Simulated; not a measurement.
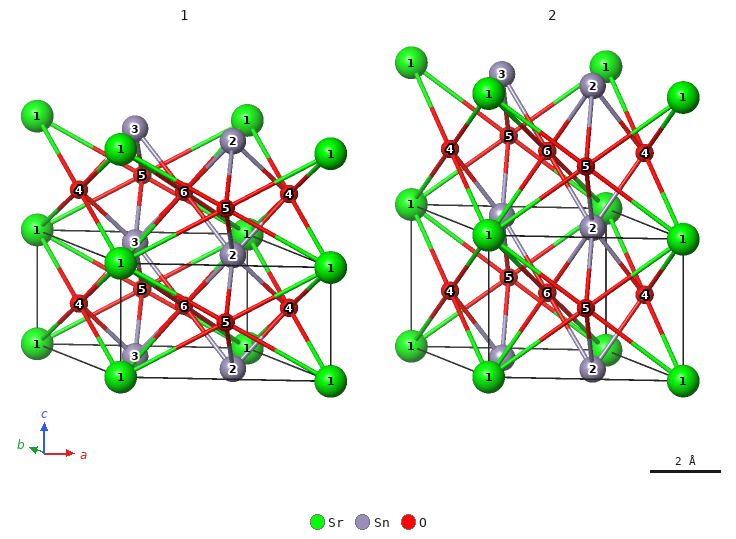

Two geometries of crystalline SrSn₂O₃ (a generated structure, set up in P6/mmm) (coarse preliminary run), drawn at one scale. One is the start of a relaxation, the other its converged end. The picture is a ball-and-stick view of the cell of the calculation, repeated 1 × 1 × 2 with one cell outlined, seen slightly off an axis.

These are results of DFT PBE, scalar-relativistic, plane waves, PAW, not measurements. (plane-wave cutoff 420 eV; k-point mesh 6 × 6 × 4; occupations gaussian; smearing width 0.1 eV; no spin polarisation; cell and atoms relaxed; force threshold 0.04 eV/Å; at most 70 steps)

Q: Which one is relaxed?

A: Structure 1 is the relaxed one. The atoms keep their places relative to the cell (all moves are under 0.005 Å). Cell: a = b 5.651 → 6.102 Å (+8.0 %), c 4.150 → 3.332 Å (−19.7 %). Volume −6.4 %. Among the contacts that change: Sr1–Sr1 4.150 → 3.332 Å, Sr1–Sn2 3.263 → 3.523 Å, Sn2–O4 2.640 → 2.425 Å, Sr1–O4 3.506 → 3.476 Å. The space group stays P6/mmm (No. 191). After 6 accepted moves (8 points after the start) the energy has fallen by 522 meV per atom. All forces vanish by symmetry, so only the cell relaxes. The pressure goes from −6.89 to 0.02 GPa. At 2 points the geometry stayed and the basis and grid were re-selected for the new cell (energy shift of 6.6 meV per atom at most each time). The run took 80 s on 1 thread of AMD EPYC (Zen 3) (shared host), peak memory 0.44 GiB.

Limits of the set-up: the k-point mesh may be coarse for a cell with partly filled bands.
